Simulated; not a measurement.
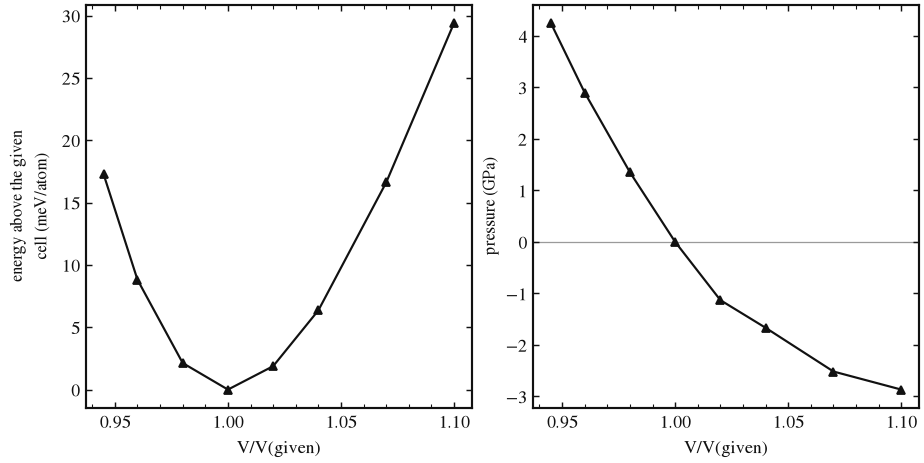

The plot gives the computed energy above the given cell and pressure against V/V(given) for Sb₂Au, space group P-3m1 (No. 164) (cell built by us, not taken from a database).

Cell as given: a = 4.188 Å, b = 4.188 Å, c = 5.052 Å, α = 90.00°, β = 90.00°, γ = 120.00°; 3 atoms.

How it was computed, with an electronic-structure code: plane-wave density functional theory, PAW datasets, Gaussian smearing 0.05 eV: equation of state, the given cell scaled in volume with shape and atoms relaxed at each volume (as far as symmetry leaves them free). Level: PBE, no spin polarisation.

PAW set soft_2; wave cutoff 420 eV; k mesh 10×10×8; symmetry use detected.

V(given) is 25.59 Å³/atom.

### At which V/V(given) is the energy above the given cell least?

The lowest computed point is at V/V(given) 1.000 (0.00 meV/atom), and no other minimum shows.

### Read off the course of the pressure.

It falls from 4.254 GPa at V/V(given) 0.945 to −2.867 GPa at 1.100, and changes sign near 1.000.

Limits of the calculation: no dispersion term, layers or molecules are underbound; no fit given, since scatter or the place of the minimum failed its tests.

The computed values:

```
V/V(given)  energy above the given cell (meV/atom)  pressure (GPa)
     0.945                                   17.28           4.254
     0.960                                    8.81           2.899
     0.980                                    2.13           1.353
     1.000                                    0.00           0.001
     1.020                                    1.88          -1.130
     1.040                                    6.36          -1.667
     1.070                                   16.62          -2.516
     1.100                                   29.41          -2.867
```

Wall time of the runs with 3 atoms in the input, where recorded: PBE fixed-volume relaxation (7 runs), 14 to 36 s each; PBE single point, 33 s. They ran on 2 threads of Arm Neoverse V2. Launch command: `dft run input.yaml --threads 2 --pin off --max-ram 2662MiB --backend cpu --events-out ev --progress --plain --runs-dir out`. This isn't a like-for-like benchmark. The hosts were shared with other jobs. The program was a development build.
